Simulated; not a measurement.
System: cubic perovskite-type CsPbBr3, space group Pm-3m, 5 atoms in the cell, relaxed with r2SCAN; unstrained, cubic a = 5.943 Å. The cell is strained biaxially in the xy plane; the length along z is relaxed again with r2SCAN. Points keep the names of the unstrained cell; those that the strain makes unlike carry their directions on the cubic axes x, y, z. Level of theory: PBE, built-in PAW set, no spin polarisation, no spin-orbit coupling, 4×4×4 k mesh, 420 eV cutoff, Fermi-Dirac smearing of 0.02 eV.

At 0 % the lowest conduction levels at the points plotted lie 1.67 eV (R), 2.18 eV (M [101]/[011]), 2.18 eV (M [110]) and 3.16 eV (Γ) above the valence top at R.

Q: How does each level move from −2 % to +1.5 %?

A: R rises by 0.31 eV, M [101]/[011] rises by 0.20 eV, M [110] rises by 0.17 eV and Γ rises by 0.28 eV. Unstrained, the M points are equivalent. At −2 % the lowest conduction level is 1.99 eV at M [101]/[011] and 2.08 eV at M [110] above the valence top, a splitting of 0.09 eV, or 43 meV for each 1 % of strain on average. The lowest is the one at R, over the whole range, so among these points the gap stays direct.

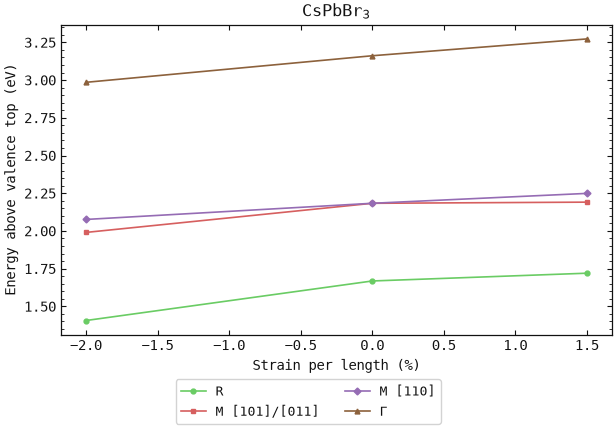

Lowest conduction level at each named k point, counted from the valence-band top at R.

| strain | R (eV) | M [101]/[011] (eV) | M [110] (eV) | Γ (eV) |
| --- | --- | --- | --- | --- |
| −2 % | 1.41 | 1.99 | 2.08 | 2.99 |
| 0 % | 1.67 | 2.18 | 2.18 | 3.16 |
| +1.5 % | 1.72 | 2.19 | 2.25 | 3.27 |

Spin-orbit coupling is left out, which matters for Pb and Br. The cell was built by a generator and needn't be a form met in nature. CsPbBr3 is cubic only at high temperature; at room temperature it is distorted.

Time and hardware: 3 timed runs behind this (PBE single point; inputs of 5 atoms) took 3.5 to 6.3 s of wall time each, on 4 threads of Intel Xeon Platinum 8259CL (Skylake/Cascade Lake). Launch command: `dft run input.yaml --threads 4 --pin off --max-ram 4608MiB --backend cpu --events-out ev --progress --plain --runs-dir out`. The hosts were shared, and the program was a development build.
